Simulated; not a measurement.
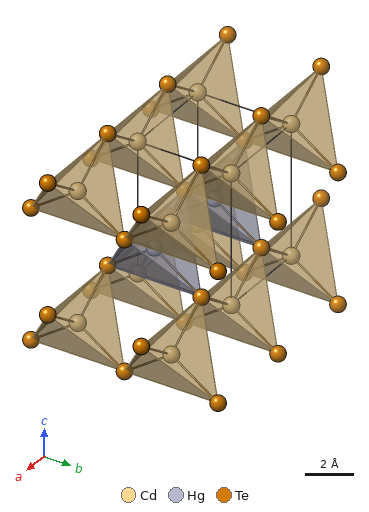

This is the input geometry for a relaxation of crystalline CdHgTe₂ (a generated structure, set up in P-4m2). A polyhedral model of the cell of the calculation, repeated 2 × 1 × 1 with one cell outlined, seen from a free direction.

The calculation used an electronic-structure code, DFT PBE, scalar-relativistic, plane waves, PAW; settings changed.

The input:
```yaml
crystal:
  lattice:
    - [4.714049966, 0.0, 0.0]
    - [0.0, 4.714049966, 0.0]
    - [0.0, 0.0, 6.5853896804]
  atoms:
    - { symbol: Cd, position: [0.0, 0.0, 0.0] }
    - { symbol: Hg, position: [0.5, 0.5, 0.5] }
    - { symbol: Te, position: [0.0, 0.5, 0.7517771837] }
    - { symbol: Te, position: [0.5, 0.0, 0.2482228163] }
basis:
  ecutwfc: 420
kpoints:
  mp_grid: { grid: [10, 10, 8] }
hamiltonian:
  xc: pbe
scf:
  occupations: { method: gaussian, width: 0.1 }
  convergence: { dr2_threshold: 1.0e-11 }
output:
  forces: true
  eigenvalues: true
  stress: true
relax:
  adjacent_minimum: "off"
  f_tol: 0.01
  max_steps: 80
  cell: { stress_tol: 0.05 }
```

Command:
```bash
dft run input.yaml --threads 1 --pin off --max-ram 2560MiB --backend cpu --events-out ev --progress --plain --runs-dir out
```

Predict the outcome.

Answer. Over 2 accepted moves (3 points after the start) the energy falls by 0.1 meV per atom. The largest force component goes from 0.0062 to 0.0021 eV/Å. The pressure goes from −0.07 to 0.02 GPa. At 1 point the geometry stayed and the basis and grid were re-selected for the new cell (energy shift of less than 0.05 meV per atom at most each time). The atoms keep their places relative to the cell (all moves are under 0.005 Å). The volume changes by −0.3 %, with a = b 4.714 → 4.695 Å (−0.4 %), c 6.585 → 6.622 Å (+0.6 %). The space group stays P-4m2 (No. 115).

Final geometry:

```xyz
4
Lattice="4.6950 0.0000 0.0000 0.0000 4.6950 0.0000 0.0000 0.0000 6.6216" Properties=species:S:1:pos:R:3 pbc="T T T"
Cd    4.6950    4.6950    6.6216
Hg    2.3475    2.3475    3.3108
Te    4.6950    2.3475    4.9771
Te    2.3475    4.6950    1.6445
```

Cost: the run behind this (4 atoms in its input) took 2.2 min (wall time) on one thread of Intel Xeon 6975P-C (Granite Rapids), with a peak memory of 0.8 GiB. The host was shared, so the time is rough. The program was a development build.
